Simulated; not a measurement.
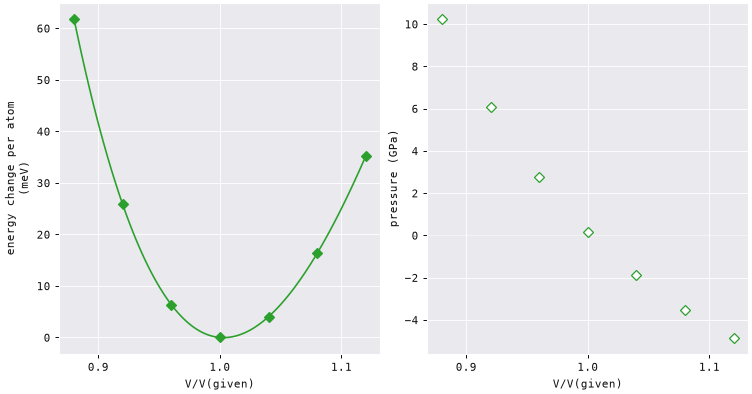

The picture above shows the energy change per atom and pressure against V/V(given) for Ga, space group P6_3/mmc (No. 194).

Cell as given: a = 2.985 Å, b = 2.985 Å, c = 9.280 Å, α = 90.00°, β = 90.00°, γ = 120.00°; 4 atoms.

Calculation: plane-wave DFT, scalar-relativistic PAW made under PBE with cores redone for the functional, no dispersion; the given relaxed cell is scaled uniformly, energy at zero smearing counts from the unscaled cell, pressure at the given Fermi-Dirac smearing is positive in compression. Level: r2SCAN, no spin polarisation.

```csv
setting,value
wave cutoff,500 eV
smearing width,0.1 eV
k mesh,14×14×4
```

V(given) is 17.91 Å³/atom.

The numbers behind the figure:

```tsv
V/V(given)	energy change per atom (meV)	pressure (GPa)
0.88	61.84	10.25
0.92	25.83	6.07
0.96	6.38	2.78
1.00	0.00	0.17
1.04	4.02	-1.90
1.08	16.32	-3.54
1.12	35.22	-4.84
```

Cost: 7 timed runs behind this (r2SCAN equation of state; inputs of 4 atoms) needed 22 to 38 s of wall time each (median 28 s), on one thread of Intel Xeon Platinum 8259CL (Skylake/Cascade Lake). The hosts were shared with other jobs. The program was a development build.
